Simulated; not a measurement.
```xyz
4
Lattice="3.0594 0.0000 0.0000 -1.5297 2.6495 0.0000 0.0000 0.0000 5.3428" Properties=species:S:1:pos:R:3 pbc="T T T"
Mn    0.0000    0.0000    0.0000
Mn    0.0000    0.0000    2.6714
O     0.0000    1.7663    1.3357
O     1.5297    0.8832    4.0071
```

Space group P6₃/mmc (the run itself found P-3m1); started from the NiAs prototype, which need not be the ambient phase; spin-polarised.

These are results of DFT PBE, scalar-relativistic, plane waves, PAW, not measurements.

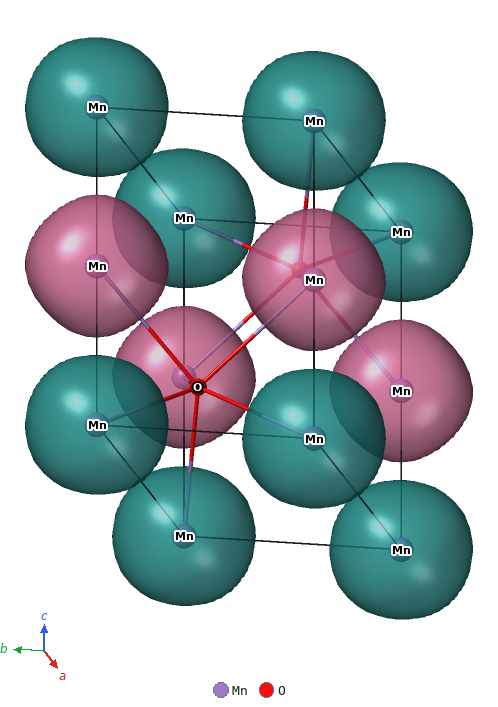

MnO. Isosurfaces of the spin density (up minus down) at +0.15 (teal) and −0.15 e/Å³ (pink), seen at an oblique angle. Sticks mark near contacts.

Describe the spin distribution.

The largest spin moments sit on Mn: +3.9 μB and −3.9 μB in one cell of 4 atoms: antiferromagnetic in this solution, which needn't be the ground state, with every nearest magnetic neighbour opposed. The cell of the calculation (4 atoms) carries 0.0 μB of net spin moment.

The PBE single point behind this (4 atoms in its input) took 17 s of wall time on 2 threads of Arm Neoverse V2, with a peak memory of 0.55 GiB. The host was shared, and the program was a development build.
